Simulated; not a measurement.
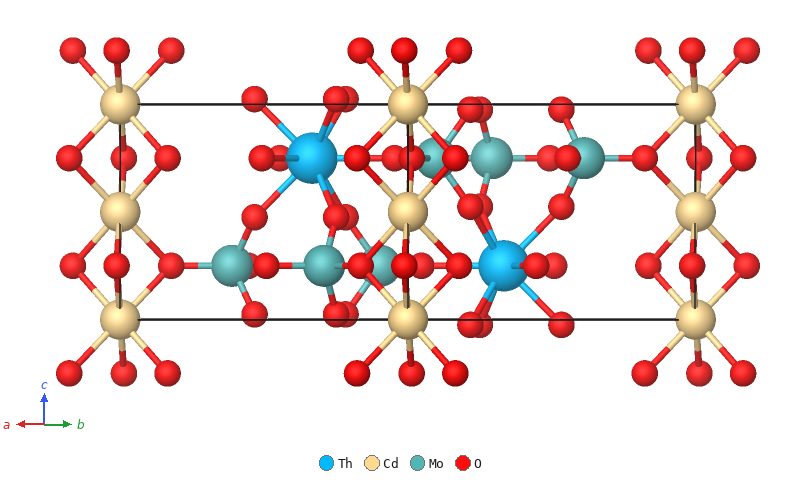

Ball-and-stick representation of a periodic structure, projected along [110]. The conventional unit cell is outlined; an atom on or near a face, edge or corner is repeated at each equivalent position. Some atoms of the next cells are drawn as well.

Cell: a = 9.80 Å, b = 9.80 Å, c = 6.35 Å, α = 90.00°, β = 90.00°, γ = 120.00°.

The composition is ThCdMo3O12.

### What is Th bonded to?

Nine O at about 2.4 Å.

### Give the coordination environment of Cd.

Each Cd has six O in a distorted octahedral arrangement at about 2.3 Å.

### How far does the bonding extend?

The bonds build a three-dimensional framework.

Provenance: a structure as deposited in the Crystallography Open Database. Earlier steps of the study may have refined or changed the cell and positions. It went into a calculation with the program.

Run time: the run behind this (34 atoms in its input) took 1.9 min of wall time on one thread (processor not recorded). The program was a development build.
